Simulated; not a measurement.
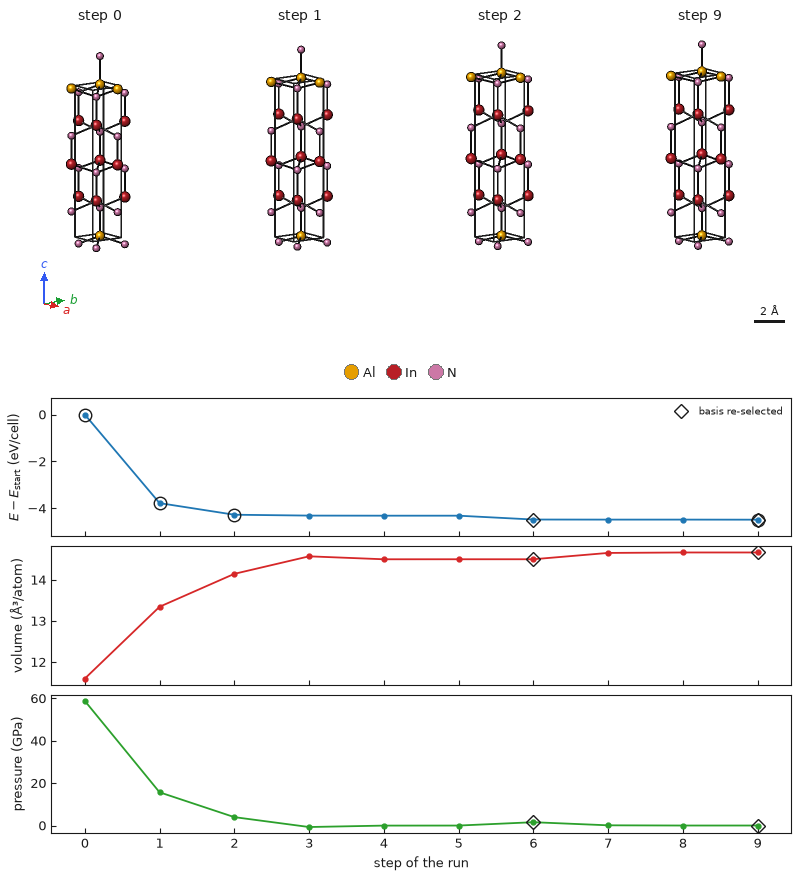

Frames of a relaxation of crystalline AlIn3N4 (a generated structure, set up in P3m1), marked on the history of the run. A ball-and-stick model of the cell of the calculation, seen slightly off an axis.

The calculation used an electronic-structure code, DFT, PBE, plane waves, PAW. (plane-wave cutoff 420 eV; k-point mesh 12 × 12 × 2; occupations fermi dirac; smearing width 0.02 eV; no spin polarisation; cell and atoms relaxed; force threshold 0.005 eV/Å)

What happens along the run?

Answer. The energy falls by 4.480 eV per cell of the calculation in 7 accepted moves (9 points after the start). Largest force component: 4.6 eV/Å at the start, 0.0031 eV/Å at the end. Pressure: 58.81 GPa at the start and 0.01 GPa at the end. The SCF was repeated twice at an unchanged geometry on a basis and grid sized afresh for the cell, which shifted the energy by 0.164 eV per cell of the calculation at most. The largest move relative to the cell is that of an N atom, 0.22 Å along +c. Largest moves by element: N 0.22 Å, In 0.14 Å, Al 0.03 Å. The volume changes by +26.5 %, with a = b 3.201 → 3.461 Å (+8.1 %), c 10.455 → 11.311 Å (+8.2 %). Near-neighbour distances that change, for instance: In–N 1.960 → 2.211 Å, In–N 1.960 → 2.176 Å, In–N 1.960 → 2.149 Å, Al–N 1.960 → 2.063 Å. Among the angles between lasting bonds that change: Al–N–In 109.5° → 104.4°, N–Al–N 109.5° → 104.4°, N–Al–N 109.5° → 114.0°. The space group stays P3m1 (No. 156). From step 0 to 1: an N atom moves most (0.14 Å), volume +15.1 %, energy −3.774 eV per cell of the calculation. From step 1 to 2: an N atom moves most (0.06 Å), volume +6.0 %, energy −0.495 eV per cell of the calculation. From step 2 to 9: an N atom moves most (0.03 Å), volume +3.7 %, energy −0.211 eV per cell of the calculation.

Timing: the PBE relaxation behind this (8 atoms in its input) needed 51 s of wall time on 2 threads of AMD EPYC 7R13 (Zen 3), with a peak memory of 0.6 GiB. The command was `dft run input.yaml --threads 2 --pin off --max-ram 29491MiB --backend cpu --events-out ev --progress --plain --runs-dir out`. The host was shared with other jobs. The program was a development build.
